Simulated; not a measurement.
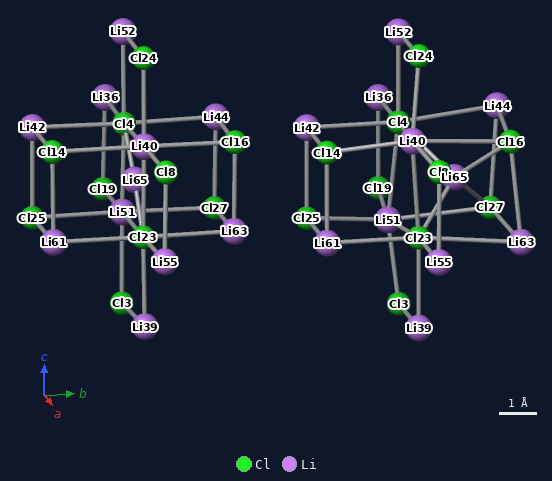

Two geometries of a defect cell of composition Cl32Li33 (cell charge +1), drawn at one scale. One is the start of a relaxation, the other its converged end. The picture is a ball-and-stick view of the atoms within 4.2 Å of the atom that moves most (axes of the cell of the calculation (origin shifted)), seen slightly off an axis.

All numbers below come from DFT, PBEsol, PAW, plane waves. Settings: plane-wave cutoff 420 eV; k-point mesh 1 × 1 × 1; mesh shifted by (0.25, 0.25, 0.25); no spin polarisation; atoms relaxed in a fixed cell; force threshold 0.03 eV/Å; at most 80 steps.

> Which of the two is the end point?

The right one is the relaxed one. The largest move is that of Li65, 1.22 Å along +b. By element the largest moves are Li 1.22 Å, Cl 0.08 Å. The cell doesn't change. Among the contacts that change: Cl27–Li65 3.096 → 2.209 Å, Cl16–Li65 3.059 → 2.213 Å, Li40–Li65 1.786 → 2.624 Å, Li51–Li65 1.834 → 2.625 Å. New near contacts form: Cl16–Li65 (3.06 → 2.21 Å), Cl27–Li65 (3.10 → 2.21 Å). Bond angles that change, for instance: Cl4–Li65–Cl23 177.6° → 109.8°, Cl23–Li40–Cl24 179.0° → 164.7°, Cl19–Li51–Cl23 178.7° → 164.4°. Over 9 geometry steps the energy falls by 3.664 eV per cell of the calculation. Largest force component: 2.9 eV/Å at the start, 0.012 eV/Å at the end.

Limits of the set-up: the cell is charged, on a uniform background, and energies carry no finite-size correction.

Run time: the PBEsol relaxation behind this (65 atoms in its input) took 9.7 s on one NVIDIA GB300 GPU, with 8 threads of Arm Neoverse V2. The command was `dft run in.yaml --threads 8 --pin off --max-ram 118750MiB --runs-dir r --events-out ev --progress --plain --backend cuda --devices 0,`. The host was shared, so the time is rough. The program was a development build.
